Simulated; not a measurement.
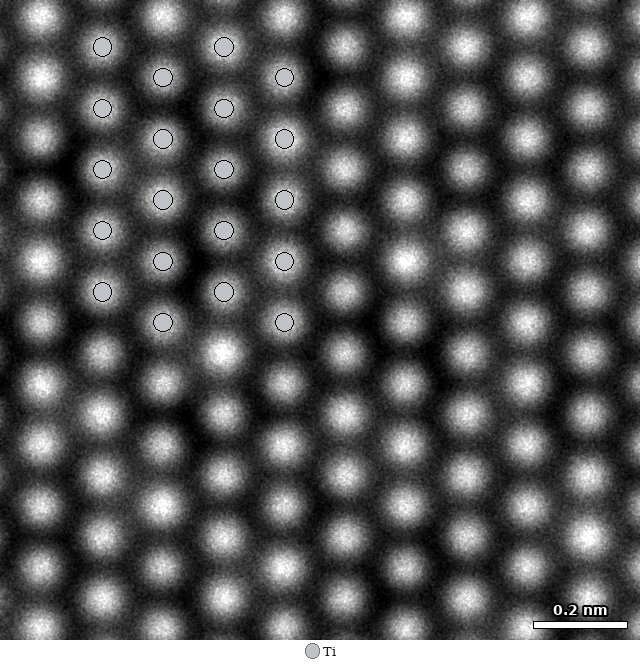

HAADF-like image of Ti (P6/mmm, No. 191) along [201]. The image is simulated as a sum over atoms of Z^1.7, blurred by a 0.72 Å probe (no channelling). Shot noise and the speckle of an amorphous layer were added. Atomic positions: the geometry relaxed with DFT, r2SCAN, plane waves (500 eV) with PAW, scalar-relativistic; the starting structure was generated, so it need not be a known form of this composition.

Coloured dots in one corner mark the columns of the model.

### Interpret the image.

The columns repeat on a centred rectangular net of 1.34 × 2.66 Å (plane group c2mm). All columns are alike (Ti). The shortest distance between visible columns is 1.34 Å in projection. Along the beam the structure repeats every 9.63 Å (by the cell; the image doesn't show it).

A run of the r2SCAN relaxation behind this (3 atoms in its input) took 72 s of wall time on 2 threads of Intel Xeon Platinum 8259CL (Skylake/Cascade Lake), with a peak memory of 0.64 GiB. The host was shared with other jobs. The program was a development build.
